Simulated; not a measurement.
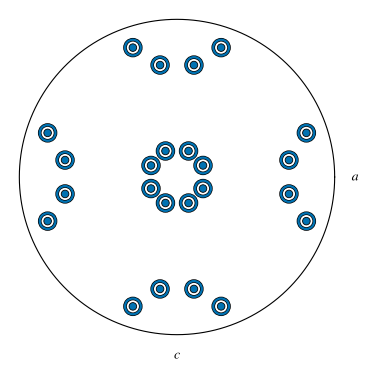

Stereographic projection: filled dots lie in the upper hemisphere, open rings in the lower. The b axis points at the viewer. The poles are all faces of one general form. Computed from the symmetry operations of a computed or model structure of composition In2O, which need not be its known form.

**Identify the point group and its elements.**

m-3m (Oh), order 48, cubic system: three fourfold axes, four threefold axes, six twofold axes, nine mirror planes, an inversion centre.

**Which physical properties does it allow?**

It is centrosymmetric, so neither piezoelectric nor pyroelectric; it is not chiral.

Time and hardware: the calculation behind this (2 SCF iterations) needed 96 s (wall time) on one thread of Arm Neoverse V2. Shared host; development build.
